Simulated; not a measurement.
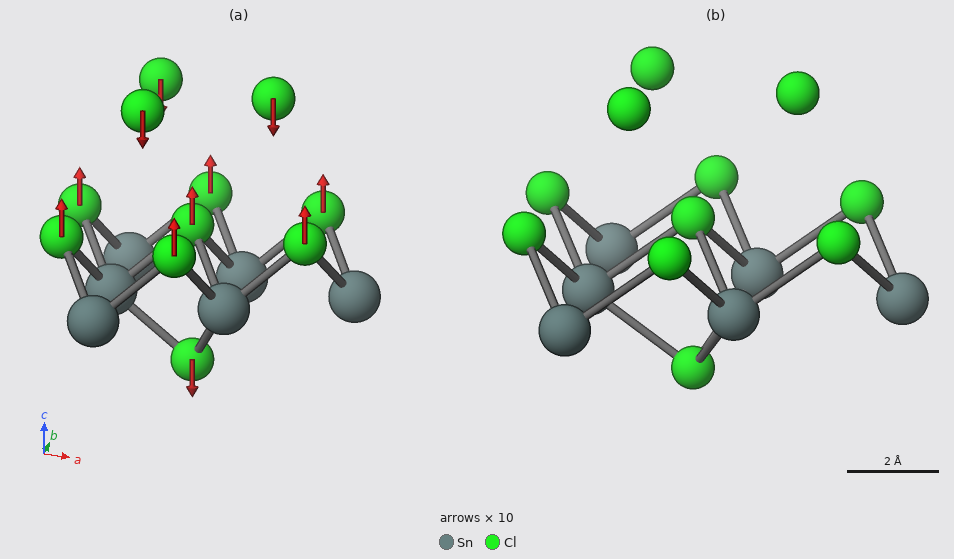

The structure of crystalline SnCl$_{2}$ (built on the 3R (MoS2) bulk type) before (left) and after (right) a relaxation, at one scale. The red arrows give the displacements (the part carried along by the change of the cell is left out), magnified 10 times.

The picture is a ball-and-stick view of the atoms within 4.2 Å of the atom that moves most (axes of the conventional cell (3 times the calculation's cell)), seen from a free direction. Lengths and directions refer to the drawn axes.

Theory: DFT, PBE-D3(BJ), plane waves, PAW.

Input file:
```yaml
crystal:
  lattice:
    - [1.5640939, 0.9030300342, 5.9612936]
    - [-1.5640939, 0.9030300342, 5.9612936]
    - [0.0, -1.8060600684, 5.9612936]
  atoms:
    - { symbol: Sn, position: [0.0, 0.0, 0.0] }
    - { symbol: Cl, position: [0.418725694, 0.418725694, 0.418725694] }
    - { symbol: Cl, position: [0.2479409726, 0.2479409726, 0.2479409726] }
kpoints:
  mp_grid: { grid: [8, 8, 8] }
hamiltonian:
  xc: pbe
  dispersion: d3bj
scf:
  occupations: { method: fermi_dirac, width: 0.02 }
relax:
  f_tol: 0.005
  cell: {}
```

**What changed between the two?**

The energy falls by 1825 meV per atom in 13 accepted moves (15 points after the start). Largest force component: 8.2 eV/Å at the start, 0.00027 eV/Å at the end. Pressure: 67.35 GPa at the start and 0.00 GPa at the end. The SCF was repeated twice at an unchanged geometry on a basis and grid sized afresh for the cell, which shifted the energy by 30.3 meV per atom at most. The largest moves relative to the cell, 0.088 Å, are those of Cl2 and Cl3. Cl3 goes along +c. Largest moves by element: Cl 0.088 Å, Sn 0.001 Å. The drawn cell changes as follows: a = b 3.128 → 4.040 Å (+29.2 %), c 17.884 → 18.855 Å (+5.4 %); the volume changes by +75.9 %. Near-neighbour distances that change, for instance: Sn1–Cl3 2.365 → 2.886 Å, Sn1–Cl2 2.365 → 2.884 Å. Among the angles between lasting bonds that change: Cl2–Sn1–Cl3 80.4° → 72.1°, Sn1–Cl2–Sn1 82.8° → 88.9°, Cl2–Sn1–Cl2 82.8° → 88.9°. The space group stays R3m (No. 160).

Run time: the PBE-D3(BJ) relaxation behind this (3 atoms in its input) took 62 s of wall time on 2 threads (processor not recorded). The program was a development build.
